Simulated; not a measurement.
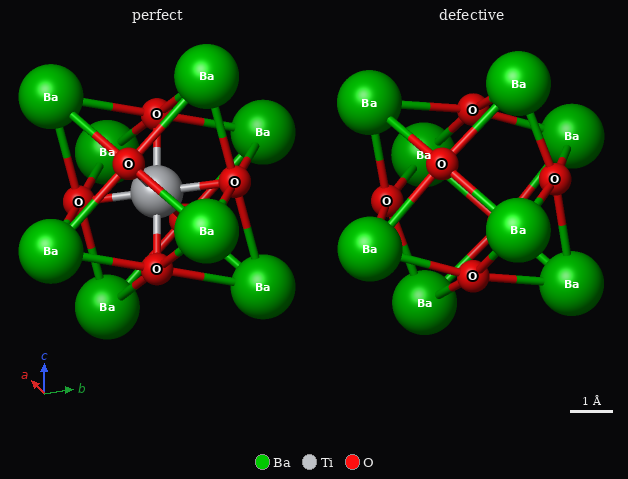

Left: perfect BaTiO3. Right: the same region with one point defect, after relaxing the atoms in a supercell of 40 sites. A ball-and-stick model of the atoms within 3.8 Å of one point, seen from a free direction.

These are results of DFT, PBEsol, PAW, plane waves, not measurements. (plane-wave cutoff 420 eV; k-point mesh 1 × 1 × 1; mesh shifted by (0.25, 0.25, 0.25); collinear spin) Fermi-Dirac smearing of 0.01 eV. A uniform background neutralises the charged cell. The axes drawn are those of the host's conventional cell.

### What kind of defect was made?

A titanium atom is taken out (a vacancy).

The charge state of the cell is −4.

### What does the relaxation do around it?

Around the empty Ti site the host had 6 O at 1.99 Å; after relaxation the nearest atoms are 6 O at 2.12 to 2.16 Å. Of the host's atoms, a barium atom moves furthest from its site, by 0.20 Å. The cell ends without a net magnetic moment.

Limits of the set-up: the periodic images lie only 7.9 Å apart, so the values are limited by the cell's size; the cell is charged, on a uniform background, and energies carry no finite-size correction.

Time and hardware: the run behind this (39 atoms in its input, 3 SCF iterations) needed 11 s of wall time on one NVIDIA GB300 GPU, with 8 threads of Arm Neoverse V2. Command: `dft run in.yaml --threads 8 --pin off --max-ram 118750MiB --runs-dir r --events-out ev --progress --plain --backend cuda --devices 0,`. The machine was shared with other jobs. The program was a development build.
